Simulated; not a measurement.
System: Cu (space group P6/mmm).

Computed with an electronic-structure code: plane-wave DFT, scalar-relativistic PAW made under PBE with cores redone for the functional, no dispersion; the given relaxed cell is scaled uniformly, energy at zero smearing counts from the unscaled cell, pressure at the given Fermi-Dirac smearing is positive in compression. All runs: no spin polarisation.

- wave cutoff: 420 eV
- smearing width: 0.1 eV

Settings that differ: LDA: k mesh 10×10×15; RPBE: k mesh 10×10×14; PBEsol: k mesh 10×10×14; BLYP: k mesh 10×10×14; V(given) differs: LDA 11.08 Å³/atom, RPBE 12.63 Å³/atom, PBEsol 11.52 Å³/atom, BLYP 12.94 Å³/atom.

Describe the result: the energy change per atom against V/V(given), with one curve for each functional. The cases: LDA; RPBE; PBEsol; BLYP.

The fitted equilibrium volumes, smallest first, are LDA 11.08, PBEsol 11.52, RPBE 12.63, BLYP 12.94 Å³/atom. The fitted bulk moduli, smallest first, are BLYP 109, RPBE 118, PBEsol 161, LDA 181 GPa.

LDA:
```tsv
V/V(given)	energy change per atom (meV)
0.88	116
0.92	47
0.96	11
1.00	0
1.04	9
1.08	34
1.12	72
```

RPBE:
```tsv
V/V(given)	energy change per atom (meV)
0.88	86.49
0.92	35.09
0.96	8.02
1.00	0.00
1.04	6.92
1.08	25.51
1.12	53.21
```

PBEsol:
```tsv
V/V(given)	energy change per atom (meV)
0.88	107
0.92	44
0.96	10
1.00	0
1.04	9
1.08	32
1.12	66
```

BLYP:
```tsv
V/V(given)	energy change per atom (meV)
0.88	82.53
0.92	33.49
0.96	7.67
1.00	0.00
1.04	6.55
1.08	24.24
1.12	50.60
```

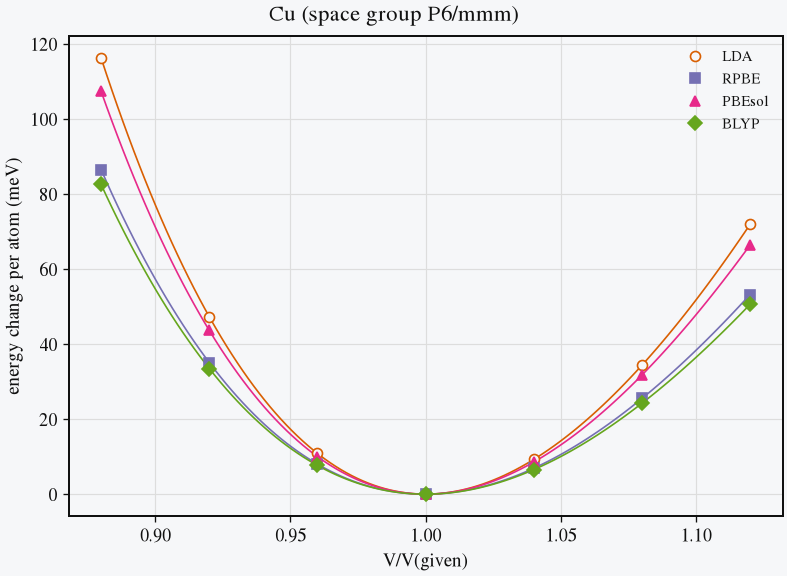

Timing: 28 timed runs behind this (inputs of 3 atoms) took 1.5 to 6 s of wall time each (median 3.3 s), on 2 threads of Arm Neoverse V1 or Arm Neoverse V2 (where recorded). Among them: PBEsol equation of state (7 runs), 1.5 to 2.2 s each; RPBE equation of state (7 runs), 3.2 to 6 s each; BLYP equation of state (7 runs), 3.5 to 5.7 s each. This isn't a like-for-like benchmark. Some hosts were shared, so the times are rough. The program was a development build.
